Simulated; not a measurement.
# Honeycomb PAs monolayer in a perpendicular field

Wanted: the out-of-plane response of the honeycomb PAs monolayer. A positive field points along +c.

Method: plane-wave DFT, PBE-D3(BJ), built-in PAW (set soft_1); PAW set soft_1.

## (1) Set-up

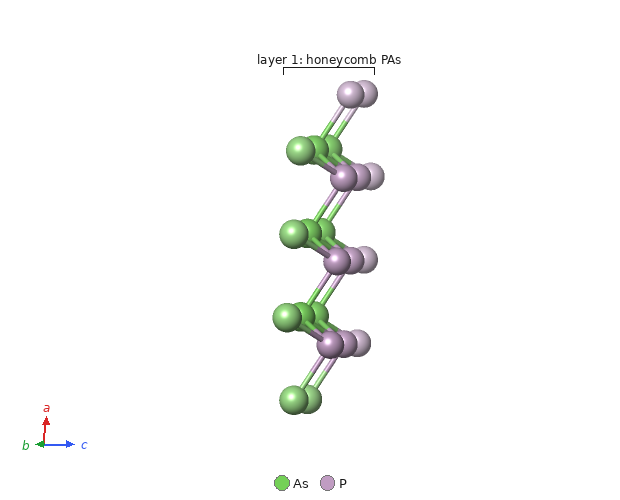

The cell as given, from the side, with the c axis across the page (arsenic green, phosphorus pink). 3×2×1 cells are drawn. Some periodic images of atoms are drawn too.

The cell holds 2 atoms: 1 As and 1 P. Its edges and angles: a = 3.440 Å, b = 3.440 Å, c = 33.620 Å, α = 90.0°, β = 90.0°, γ = 120.0°. Vacuum lies along c.

## (2) Relaxing the slab

The starting cell is a guess, so the in-plane lattice and the atoms are relaxed first, with the slab cut off from its images along the normal.

input.yaml

```yaml
crystal:
  lattice:
    - [3.44, 0.0, 0.0]
    - [-1.72, 2.979127389, 0.0]
    - [0.0, 0.0, 33.6200000006]
  atoms:
    - { symbol: As, position: [0.6666666667, 0.3333333333, 0.4803688281] }
    - { symbol: P, position: [0.3333333333, 0.6666666667, 0.5196311719] }
  periodic: [true, true, false]
kpoints:
  mp_grid: { grid: [12, 12, 1] }
hamiltonian:
  xc: pbe
  dispersion: d3bj
  pseudopotentials: { kind: paw, paw: { folder: soft_1 } }
scf:
  occupations: { method: fermi_dirac, width: 0.05 }
  convergence: { dr2_threshold: 1.0e-09 }
relax:
  f_tol: 0.004
  max_steps: 90
  cell: {}
output:
  write_potential: true
  write_density: true
  volumetric_format: npy
```

Command:

```
dft run input.yaml --threads 2 --pin off --max-ram 3072MiB --backend cpu --events-out ev --progress --plain --runs-dir out
```

Numbers of over 12 decimals in the logs are rounded to 6 here.

Output:

```text
Warning: relax.cell: scf.convergence.dr2_threshold = 1e-9 eV is looser than the 1.56076365083e-10 eV advised for a relaxation that steers and ends on the stress (1e-10 eV for each atom of the cell: 2, times the square of relax.cell.stress_2d_tol = 0.05 N/m over 11.3 Å (the atoms' height at the walk's start and 5 Å past either face), 4.417e-2 GPa, over a crystal's default 0.05). What an SCF threshold leaves in a stress goes as its square root, and in the free energy as the threshold itself, and one threshold admits the most on a small cell: [figures from the program's tests cut] Set scf.convergence.dr2_threshold to 1.56076365083e-10 eV or tighter. [rest of the remark cut]
Engine: dft, x86_64-unknown-linux-gnu
Pseudopotentials: kind: paw
Pseudopotential: As, paw, valence charge 15, recommended cutoff 420 eV (normal), soft_1/As.paw
Pseudopotential: P, paw, valence charge 5, recommended cutoff 420 eV (normal), soft_1/P.paw
Functional definition: PBE
  parameter kappa = 0.804
  parameter beta = 0.066725
  exchange = pbe_x(kappa = kappa, mu = beta*pi^2/3)
  correlation = pbe_c(beta = beta)
Crystal: 2 atoms, lattice volume = 344.544 Å³
Basis set: ecut = 420 eV, 6689 PW (Γ), exchange–correlation on 48×48×450 points (8 copies of the dense FFT grid, shifted against one another)
Bands: 14, of which v1, the nominal top of the filled ones, is band 10 counted from 1 (9 counted from 0)
Symmetry: 6 space group operations
Space group: P3m1 (ITA 156), of the structure as read, at distance tolerance 7.0e-5 Å
k-points: 19 of 144 (time reversal used)
Non-local potential: As, projectors of the file, l = 0: 2, l = 1: 2, l = 2: 3, l = 3: 1
Non-local potential: P, projectors of the file, l = 0: 2, l = 1: 2, l = 2: 1
PAW form: soft (Blöchl's): semilocal exchange-correlation on the pseudo side does not see the compensation charge
PAW one-centre angular grid: As, 590 points (default); XC on 64 Gauss nodes
PAW one-centre angular grid: P, 110 points (default); XC on 64 Gauss nodes
Initial density: superposition of atomic densities (neutral atoms: chi_scale 0, normalization atom)
Initial wavefunctions: pseudopotential atomic-orbital guess
Functional: x = pbe(κ = 0.804, μ = 0.219515), c = pbe(β = 0.066725)
iter 1 solved again at ethr=3.05e-3 eV; its pass at ethr=3.10e-3 eV (dr2=6.11e-1 eV) is discarded
SCF iter   1: F=—  HF=-5612.234310 eV  |F-HF|=—  |Δ(HF+E_count)|=         —  Δρ=1.19e-2  dr2=5.73e-1  ethr=3.05e-3  ⟨swp⟩=1.1  Hψ=3073  notcnv=0
preconditioner: auto → Resta (q_TF=auto, 1.698 Å⁻¹)  ε∞=1.4  [insulator: Δε(μ)=1.974 eV  Ē_g=9.850 eV  σ=0.050 eV  W_gap=1.00  n_scr=18 (ndim 8)  ℏωp=6.3 eV  f_vac=0.820  D(μ)=0.00/eV (n_scr^D=0)  ε∞_Penn≈1.4  vacuum switching on, ρ_ref=7.0e-3 e/Å³]
SCF iter   2: F=—  HF=-5612.237924 eV  |F-HF|=—  |Δ(HF+E_count)|=   3.61e-3  Δρ=7.25e-3  dr2=8.11e-1  ethr=2.86e-3  ⟨swp⟩=3.8  Hψ=766  notcnv=0
SCF iter   3: F=—  HF=-5612.173117 eV  |F-HF|=—  |Δ(HF+E_count)|=   6.48e-2  Δρ=5.14e-3  dr2=2.95e-1  ethr=2.86e-3  ⟨swp⟩=4.2  Hψ=756  notcnv=0
SCF iter   4: F=—  HF=-5612.141823 eV  |F-HF|=—  |Δ(HF+E_count)|=   3.13e-2  Δρ=2.41e-3  dr2=5.87e-2  ethr=1.48e-3  ⟨swp⟩=2.3  Hψ=612  notcnv=0
SCF iter   5: F=—  HF=-5612.134600 eV  |F-HF|=—  |Δ(HF+E_count)|=   7.22e-3  Δρ=4.94e-4  dr2=1.78e-3  ethr=2.93e-4  ⟨swp⟩=3.2  Hψ=452  notcnv=0
SCF iter   6: F=—  HF=-5612.134735 eV  |F-HF|=—  |Δ(HF+E_count)|=   1.34e-4  Δρ=1.05e-4  dr2=2.65e-5  ethr=8.89e-6  ⟨swp⟩=2.6  Hψ=426  notcnv=0
SCF iter   7: F=—  HF=-5612.134774 eV  |F-HF|=—  |Δ(HF+E_count)|=   3.89e-5  Δρ=5.72e-5  dr2=2.05e-5  ethr=1.32e-7  ⟨swp⟩=3.2  Hψ=549  notcnv=0
SCF iter   8: F=—  HF=-5612.134769 eV  |F-HF|=—  |Δ(HF+E_count)|=   5.14e-6  Δρ=1.03e-5  dr2=8.88e-7  ethr=1.02e-7  ⟨swp⟩=2.9  Hψ=503  notcnv=0
SCF iter   9: F=—  HF=-5612.134741 eV  |F-HF|=—  |Δ(HF+E_count)|=   2.72e-5  Δρ=2.11e-6  dr2=1.98e-8  ethr=4.44e-9  ⟨swp⟩=2.1  Hψ=374  notcnv=0
SCF iter  10: F=-5612.134741 eV  HF=-5612.134741 eV  |F-HF|=4.68e-10  |Δ(HF+E_count)|=   2.78e-9  Δρ=5.20e-7  dr2=5.82e-10  ethr=5.00e-12  ⟨swp⟩=11.6  Hψ=2327  notcnv=0
SCF 1 converged in 10 iterations: F = -5612.134741 eV  dr2 = 5.82e-10
  greatest PAW one-centre occupation: 0.999 electrons in one spin orbital (limit 2), on the As atom at site 0 (counted from 0), in its partial waves of l = 2
relax step   1: F+E_penalty+E_count = -5612.13474130 eV  Δ(F+E_penalty+E_count) = +0.000e0 eV  max|allowed force component| = 6.663e-3 eV/Å  Δτ_max = 0.0000 Å  P = -0.354 N/m  Ω = 344.544 Å³  fix = [c, alpha, beta]  reactions: c -0.000 N/m  (10 SCF iters, accepted)
Crystal: 2 atoms, lattice volume = 342.018 Å³
Basis set: ecut = 420 eV, 6665 PW (Γ), exchange–correlation on 48×48×450 points (8 copies of the dense FFT grid, shifted against one another)
Initial density: handed on by an earlier stage of this run
Initial wavefunctions: those handed on with the density
iter 1 solved again at ethr=1.28e-6 eV; its pass at ethr=3.10e-3 eV (dr2=2.55e-4 eV) is discarded
SCF iter   1: F=—  HF=-5612.135745 eV  |F-HF|=—  |Δ(HF+E_count)|=         —  Δρ=2.00e-4  dr2=2.97e-4  ethr=1.28e-6  ⟨swp⟩=3.2  Hψ=2203  notcnv=0
preconditioner: auto → Resta (q_TF=auto, 1.700 Å⁻¹)  ε∞=1.4  [insulator: Δε(μ)=1.759 eV  Ē_g=9.717 eV  σ=0.050 eV  W_gap=1.00  n_scr=18 (ndim 8)  ℏωp=6.3 eV  f_vac=0.825  D(μ)=0.00/eV (n_scr^D=0)  ε∞_Penn≈1.4  vacuum switching on, ρ_ref=6.8e-3 e/Å³]
SCF iter   2: F=—  HF=-5612.135636 eV  |F-HF|=—  |Δ(HF+E_count)|=   1.09e-4  Δρ=7.53e-5  dr2=2.66e-5  ethr=1.28e-6  ⟨swp⟩=2.3  Hψ=354  notcnv=0
SCF iter   3: F=—  HF=-5612.135669 eV  |F-HF|=—  |Δ(HF+E_count)|=   3.34e-5  Δρ=5.87e-5  dr2=9.07e-5  ethr=1.33e-7  ⟨swp⟩=3.3  Hψ=446  notcnv=0
SCF iter   4: F=—  HF=-5612.135658 eV  |F-HF|=—  |Δ(HF+E_count)|=   1.15e-5  Δρ=2.40e-5  dr2=2.49e-6  ethr=1.33e-7  ⟨swp⟩=2.1  Hψ=323  notcnv=0
SCF iter   5: F=—  HF=-5612.135658 eV  |F-HF|=—  |Δ(HF+E_count)|=   8.92e-7  Δρ=3.14e-6  dr2=5.83e-8  ethr=1.25e-8  ⟨swp⟩=2.4  Hψ=374  notcnv=0
SCF iter   6: F=—  HF=-5612.135633 eV  |F-HF|=—  |Δ(HF+E_count)|=   2.55e-5  Δρ=8.93e-7  dr2=2.78e-9  ethr=2.92e-10  ⟨swp⟩=3.2  Hψ=533  notcnv=0
SCF iter   7: F=-5612.135633 eV  HF=-5612.135633 eV  |F-HF|=1.06e-10  |Δ(HF+E_count)|=  2.22e-10  Δρ=2.09e-7  dr2=1.66e-10  ethr=5.00e-12  ⟨swp⟩=12.2  Hψ=1833  notcnv=0
SCF 2 converged in 7 iterations: F = -5612.135633 eV  dr2 = 1.66e-10
  Residual-converged pass: ⟨swp⟩=1.1  Hψ=343  notcnv=0  max |occ|·‖R‖ = 7.0e-9 eV (tolerance 1.0e-8 eV)  dr2=1.66e-10  dr2_onsite=9.97e-11  max |Δocc| = 4.6e-20
relax step   2: F+E_penalty+E_count = -5612.13563291 eV  Δ(F+E_penalty+E_count) = -8.916e-4 eV  max|allowed force component| = 7.512e-2 eV/Å  Δτ_max = 0.0044 Å  P = -0.138 N/m  Ω = 342.018 Å³  energy of the carried Pulay correction = +3.353e-5 eV  fix = [c, alpha, beta]  reactions: c -0.000 N/m  (7 SCF iters, accepted)
Crystal: 2 atoms, lattice volume = 339.318 Å³
Basis set: ecut = 420 eV, 6629 PW (Γ), exchange–correlation on 48×48×450 points (8 copies of the dense FFT grid, shifted against one another)
iter 1 solved again at ethr=1.85e-6 eV; its pass at ethr=3.10e-3 eV (dr2=3.71e-4 eV) is discarded
SCF iter   1: F=—  HF=-5612.134646 eV  |F-HF|=—  |Δ(HF+E_count)|=         —  Δρ=2.96e-4  dr2=3.03e-4  ethr=1.85e-6  ⟨swp⟩=3.8  Hψ=2241  notcnv=0
preconditioner: auto → Resta (q_TF=auto, 1.702 Å⁻¹)  ε∞=1.4  [insulator: Δε(μ)=1.792 eV  Ē_g=9.791 eV  σ=0.050 eV  W_gap=1.00  n_scr=18 (ndim 8)  ℏωp=6.4 eV  f_vac=0.826  D(μ)=0.00/eV (n_scr^D=0)  ε∞_Penn≈1.4  vacuum switching on, ρ_ref=7.0e-3 e/Å³]
SCF iter   2: F=—  HF=-5612.134573 eV  |F-HF|=—  |Δ(HF+E_count)|=   7.30e-5  Δρ=1.32e-4  dr2=5.15e-5  ethr=1.51e-6  ⟨swp⟩=2.7  Hψ=401  notcnv=0
SCF iter   3: F=—  HF=-5612.134602 eV  |F-HF|=—  |Δ(HF+E_count)|=   2.93e-5  Δρ=5.55e-5  dr2=7.97e-5  ethr=2.57e-7  ⟨swp⟩=3.0  Hψ=443  notcnv=0
SCF iter   4: F=—  HF=-5612.134596 eV  |F-HF|=—  |Δ(HF+E_count)|=   6.61e-6  Δρ=2.70e-5  dr2=1.76e-5  ethr=2.57e-7  ⟨swp⟩=1.9  Hψ=310  notcnv=0
SCF iter   5: F=—  HF=-5612.134595 eV  |F-HF|=—  |Δ(HF+E_count)|=   7.90e-7  Δρ=8.37e-6  dr2=1.33e-6  ethr=8.81e-8  ⟨swp⟩=1.6  Hψ=309  notcnv=0
SCF iter   6: F=—  HF=-5612.134567 eV  |F-HF|=—  |Δ(HF+E_count)|=   2.80e-5  Δρ=1.39e-6  dr2=6.28e-9  ethr=6.66e-9  ⟨swp⟩=2.6  Hψ=347  notcnv=0
SCF iter   7: F=—  HF=-5612.134567 eV  |F-HF|=—  |Δ(HF+E_count)|=   5.33e-9  Δρ=6.01e-7  dr2=1.39e-9  ethr=5.00e-12  ⟨swp⟩=12.9  Hψ=1976  notcnv=0
SCF iter   8: F=-5612.134567 eV  HF=-5612.134567 eV  |F-HF|=2.26e-10  |Δ(HF+E_count)|=  5.09e-11  Δρ=2.14e-7  dr2=1.88e-10  ethr=5.00e-12  ⟨swp⟩=10.1  Hψ=1622  notcnv=0
SCF 3 converged in 8 iterations: F = -5612.134567 eV  dr2 = 1.88e-10
relax step   3: F+E_penalty+E_count = -5612.13456703 eV  Δ(F+E_penalty+E_count) = +1.066e-3 eV  max|allowed force component| = 1.712e-1 eV/Å  Δτ_max = 0.0067 Å  P = +0.329 N/m  Ω = 339.318 Å³  energy of the carried Pulay correction = +6.963e-5 eV  fix = [c, alpha, beta]  (8 SCF iters, rejected (line search))
[...]
relax step   4: F+E_penalty+E_count = -5612.13590582 eV  Δ(F+E_penalty+E_count) = -2.729e-4 eV  max|allowed force component| = 1.014e-3 eV/Å  Δτ_max = 0.0021 Å  P = -0.003 N/m  Ω = 341.228 Å³  energy of the carried Pulay correction = +4.405e-5 eV  fix = [c, alpha, beta]  reactions: c -0.000 N/m  (7 SCF iters, accepted)
Initial wavefunctions: pseudopotential atomic-orbital guess (no wavefunctions were taken with the density)
iter 1 solved again at ethr=7.58e-6 eV; its pass at ethr=3.10e-3 eV (dr2=1.52e-3 eV) is discarded
SCF iter   1: F=—  HF=-5612.135870 eV  |F-HF|=—  |Δ(HF+E_count)|=         —  Δρ=4.48e-6  dr2=4.77e-8  ethr=7.58e-6  ⟨swp⟩=3.9  Hψ=3434  notcnv=0
eigensolver tolerance schedule: the retry pair's looser diagonalisation over-reported the residual by 31806.33 of it (diagonalisation noise at an unbounded share of the residual, at the tolerance the schedule requests for it); recorded, not acted on — ethr = c·dr2/N_el stays at c = 1.0e-1
preconditioner: auto → Resta (q_TF=auto, 1.700 Å⁻¹)  ε∞=1.4  [insulator: Δε(μ)=1.766 eV  Ē_g=9.736 eV  σ=0.050 eV  W_gap=1.00  n_scr=18 (ndim 8)  ℏωp=6.4 eV  f_vac=0.826  D(μ)=0.00/eV (n_scr^D=0)  ε∞_Penn≈1.4  vacuum switching on, ρ_ref=6.9e-3 e/Å³]
SCF iter   2: F=—  HF=-5612.135867 eV  |F-HF|=—  |Δ(HF+E_count)|=   2.59e-6  Δρ=2.41e-6  dr2=8.13e-8  ethr=2.38e-10  ⟨swp⟩=6.7  Hψ=995  notcnv=0
SCF iter   3: F=—  HF=-5612.135867 eV  |F-HF|=—  |Δ(HF+E_count)|=   1.24e-8  Δρ=1.66e-6  dr2=2.75e-8  ethr=2.38e-10  ⟨swp⟩=3.0  Hψ=467  notcnv=0
SCF iter   4: F=—  HF=-5612.135867 eV  |F-HF|=—  |Δ(HF+E_count)|=   3.39e-9  Δρ=9.44e-7  dr2=4.32e-9  ethr=1.37e-10  ⟨swp⟩=1.9  Hψ=296  notcnv=0
SCF iter   5: F=-5612.135867 eV  HF=-5612.135867 eV  |F-HF|=2.02e-10  |Δ(HF+E_count)|=  1.11e-10  Δρ=4.09e-7  dr2=4.76e-10  ethr=5.00e-12  ⟨swp⟩=15.3  Hψ=2642  notcnv=0
SCF 5 converged in 5 iterations: F = -5612.135867 eV  dr2 = 4.76e-10
relax step   5: F+E_penalty+E_count = -5612.13586700 eV  Δ(F+E_penalty+E_count) = +3.882e-5 eV  max|allowed force component| = 9.783e-4 eV/Å  Δτ_max = 0.0000 Å  P = -0.003 N/m  Ω = 341.228 Å³  fix = [c, alpha, beta]  reactions: c -0.000 N/m  stress off target by 3.43e-3 N/m on what of the cell is left free  SCF on the basis re-selected at this cell (its energy is not comparable with the rows above)  (5 SCF iters)
basis re-selected at this cell: Δ(F+E_penalty+E_count) = +3.882e-5 eV, ΔP = -0.001 N/m vs the last step (what re-selecting the basis moved, of the pressure what is left beyond the Pulay correction that the steps carried, after the strain that the cell walked since its last selection, with what the two solves' SCF thresholds leave and, on support functions, any second-order correction that the steps lacked; it is no m [...]
SCF converged after 5 iterations
Free energy (F): -5612.135867 eV
Harris-Foulkes:  -5612.135867 eV  (|F-HF|=2.02e-10)
Internal energy: -5612.135867 eV  (E = F + TS)
E sigma→0 (E₀):  -5612.135867 eV
Fermi energy:    -4.845521 eV
--- Per-component energies (eV) ---
  E_band       = -516.917128
  E_kinetic    = 163.493609
  E_local      = -29002.225916  (includes V_loc(G=0)·N_el)
  E_nonlocal   = -359.962595
  E_hartree    = 14467.461946
  E_xc         = -141.951691
  E_vxc        = -132.876191  (∫ρ·V_xc dr)
  E_paw        = -2571.740213  (= ΣΔE_a)
  E_vpaw       = -120.268775  (= ΣTr[D̂ρ^β])
  E_aug_tail   = -0.000006  (compensation charges beyond the density's cutoff)
  E_ewald      = 11833.211608
  E_disp       = -0.422611  (pairwise vdW)
  E_smearing   = -0.000000  (= −TS)
  E_closure    = -0.000000  (closes the sum)
  Σ components = -5612.135867   (vs F -5612.135867, Δ=0.00e0)
--- Forces (eV/Å), atoms counted from 1 ---
  atom   1  As     0.00000000     0.00000000     0.00097964
  atom   2  P     -0.00000000    -0.00000000    -0.00097702
  max |Σ_I F_I| component: 2.61e-6 eV/Å
--- 2D stress c σ (N/m, compression-positive) ---
       -0.003425      -0.000000      -0.000000
       -0.000000      -0.003425      -0.000000
       -0.000000      -0.000000      -0.000000
  P = ½ c Tr σ = -0.0034 N/m
--- Band table (eV; the first three rows and the last of 19) ---
  k-point 0: bands = [... 6 lower, -12.4922, -6.2727, -5.7014, -5.7014, -2.8506, -1.9278, -1.9278, -0.7511]
  k-point 1: bands = [... 6 lower, -12.4462, -6.6005, -6.2155, -5.9313, -2.5029, -1.7819, -1.6727, -0.5964]
  k-point 2: bands = [... 6 lower, -12.3592, -8.0834, -6.4347, -6.0778, -3.0907, -1.1730, -0.9067, -0.1721]
  k-point 18: bands = [... 6 lower, -15.1885, -10.5635, -7.6646, -7.5981, -3.6720, -0.7560, -0.6213, 2.5888]
  the weakly bound empty levels are not read free of the cell's end (no_gap_told)
--- Relaxed structure (4 steps of the walk, 3 accepted, 1 SCFs on fresh bases) ---
  F+E_penalty+E_count = -5612.13586700 eV   max|allowed force component| = 9.783e-4 eV/Å   (the final SCF, on the basis selected at the relaxed cell)
  cell:  # Å, volume = 341.2283 Å³
    - [3.423406, 0, 0]
    - [-1.711703, 2.964756, 0]
    - [0, 0, 33.6200000006]
  atoms:
    - { symbol: As, position: [0.666667, 0.333333, 0.480300] }
    - { symbol: P, position: [0.333333, 0.666667, 0.519700] }
```

Elapsed: 15 s, on 2 threads of Intel Xeon Platinum 8559C (Emerald Rapids), shared host; peak memory 0.54 GiB.

Step by step:

```tsv
step	energy less that of the first step (eV)	largest force component (eV/Å)	volume (Å³)
1	0.0000	0.0067	344.54
2	-0.0009	0.0751	342.02
3	0.0002	0.1712	339.32
4	-0.0012	0.0010	341.23
5*	-0.0011	0.0010	341.23
```

Relaxation steps marked * repeat the geometry before them on a plane-wave basis chosen anew for their cell, so energy and pressure can jump there. Relaxation step 3 was tried and not accepted.

The run keeps the 6 symmetry operations that it works with, so distortions that break them were not tested.

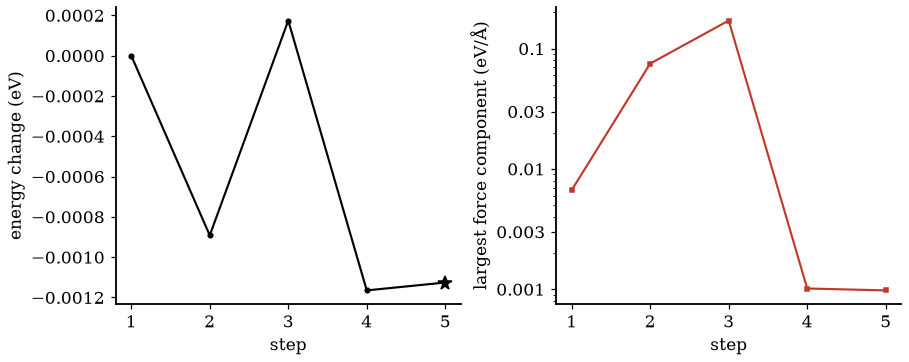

Energy and largest force along the relaxation. Stars mark steps on a basis chosen anew.

```tsv
cell as run	before	after	change
a (Å)	3.440	3.423	-0.5 %
b (Å)	3.440	3.423	-0.5 %
```

Final coordinates:

```
As P
1.0
     3.42341    0.00000    0.00000
    -1.71170    2.96476    0.00000
     0.00000    0.00000   33.62000
As P
1 1
Cartesian
  1.7117 0.9883 16.1477
  0.0000 1.9765 17.4723
```

The lattice constant a goes from 3.440 to 3.423 Å.

(Part 1 of 2 ends here.)

[Logs are printed without paths, hosts, clocks, repeated set-up lines and the standing remarks that a program may print on its own settings, such as how far it seeks lower states.]

[Hosts, paths, dates, database ids (printed as entryN), source tags and the programs' standing remarks are cut or masked in the printed files.]

[Maps of the electrostatic potential energy from the program leave out the sawtooth potential of an applied field or a dipole correction, so their vacuum need not be flat; planar profiles and work functions include it.]
